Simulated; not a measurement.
The input:

```
crystal:
  lattice:
    - [3.924286, 0.0, 0.0]
    - [0.0, 3.924286, 0.0]
    - [0.0, 0.0, 3.924286]
  atoms:
    - { symbol: Tl, position: [0.0, 0.0, 0.0] }
    - { symbol: Cl, position: [0.5, 0.5, 0.5] }
  symmetry: { tolerance: 0.0003 }
kpoints:
  mp_grid: { grid: [7, 7, 7], shift: [0, 0, 0] }
  band_path:
    path:
      - [0.0, 0.0, 0.0]
      - [0.0, 0.5, 0.0]
      - [0.5, 0.5, 0.0]
      - [0.0, 0.0, 0.0]
      - [0.5, 0.5, 0.5]
      - [0.0, 0.5, 0.0]
    npoints: 10
magnetization:
  spin_polarized: false
scf:
  occupations: { method: cold, width: 0.0309 }
  lower_state_search: "off"
  max_iter: 200
hamiltonian:
  pseudopotentials: { kind: paw }
  xc: { exchange: { rpbe: 0.55, pbe: 0.45 }, correlation: pbe }
basis:
  ecutwfc: 420
  fft_grid_basis: typed
output:
  forces: true
  stress: true
  eigenvalues: true
  bader: true
  populations: true
  elf: true
  write_potential: true
  volumetric_format: npy
  dos:
    e_range: [-12, 8]
    de: 0.05
    projected: { site_lists: { Cl: [Cl], Tl: [Tl] } }
checkpoint:
  read: saved_state
```

What does the calculation give for the electronic structure? The path is Γ–X–M–Γ–R–X.

A semiconductor. The gap along this path is 2.33 eV and direct: both edges lie at X. The top valence level at X is a single band, not degenerate (spin aside). The direct gaps are 4.53 eV at R, 5.68 eV at M and 2.33 eV at X.

The structure was built from a prototype or by substitution, so it need not be a known phase. Spin-orbit coupling is left out, which matters for Tl.

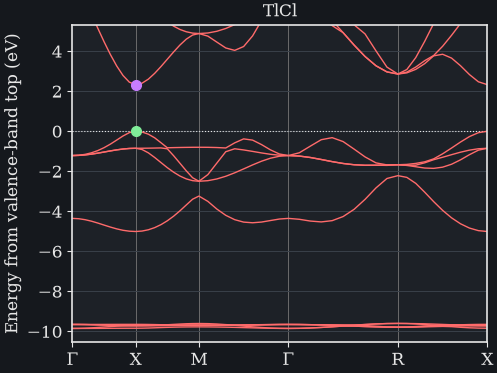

Band structure. Energies are counted from the top of the valence band.

The run behind this (2 atoms in its input) took 12 s of wall time on one thread (processor not recorded). The program was a development build.
